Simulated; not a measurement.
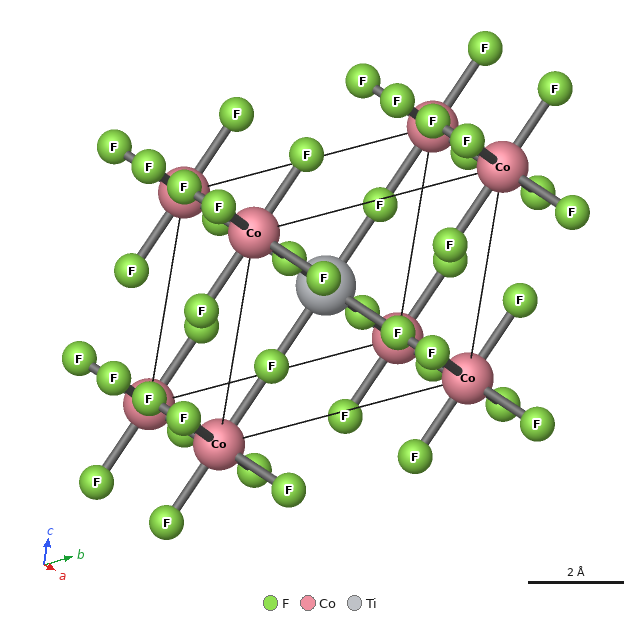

Ball-and-stick representation of a periodic structure, projected slightly off an axis. The outline marks the simulation cell. Outside the box, the atoms bonded to those within are drawn.

```
CELL_PARAMETERS angstrom
0.00000 4.03586 4.03586
4.03586 0.00000 4.03586
4.03586 4.03586 0.00000
ATOMIC_POSITIONS crystal
F 0.24575 0.75425 0.24575
F 0.24575 0.75425 0.75425
F 0.75425 0.24575 0.75425
F 0.75425 0.24575 0.24575
F 0.24575 0.24575 0.75425
F 0.75425 0.75425 0.24575
Co 0.00000 0.00000 0.00000
Ti 0.50000 0.50000 0.50000
```

Theory: DFT, PAW plane waves, r2SCAN. Numerical settings: E_cut = 500 eV, a 5×5×5 mesh of k-points, Fermi-Dirac smearing of 0.1 eV, collinear spins. The state is ferromagnetic. The pressure of the cell is -12 GPa.

> Predict the Bader charges.

Ti +2.49 e; Co +1.72 e; F -0.70 e.

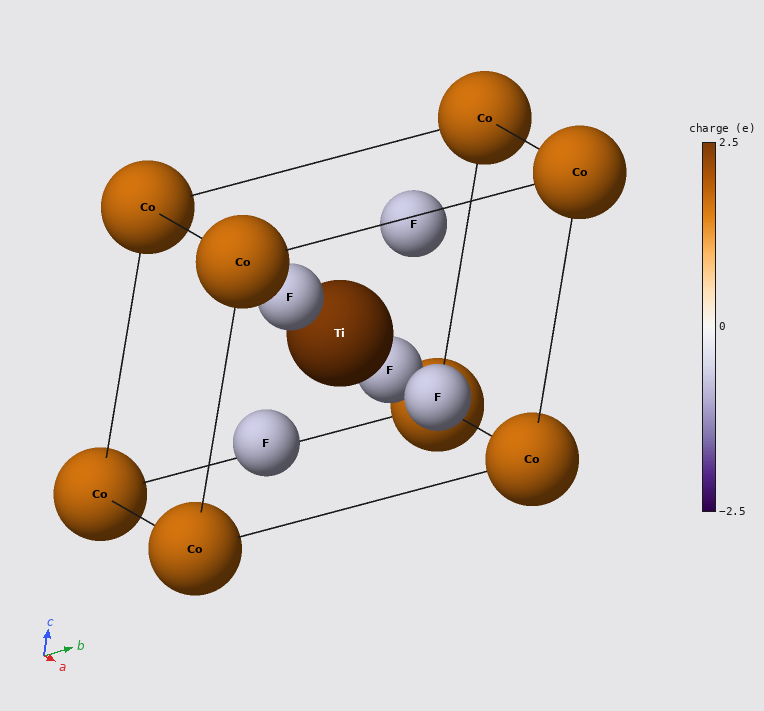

The atoms coloured by those charges.

About the cell: it is a generated cell, made by putting these elements into a known structure type (the compound may or may not exist in this form), and it is unrelaxed. An electronic-structure calculation with the program was run on it.

At this level of theory the cell isn't at rest (stretched, at -12 GPa), so its distances can differ from those at equilibrium, the more so the softer the solid, and its magnetic state may change on relaxation.

Cost: the run behind this (8 atoms in its input) took 3.5 min of wall time on one thread (processor not recorded). The program was a development build.
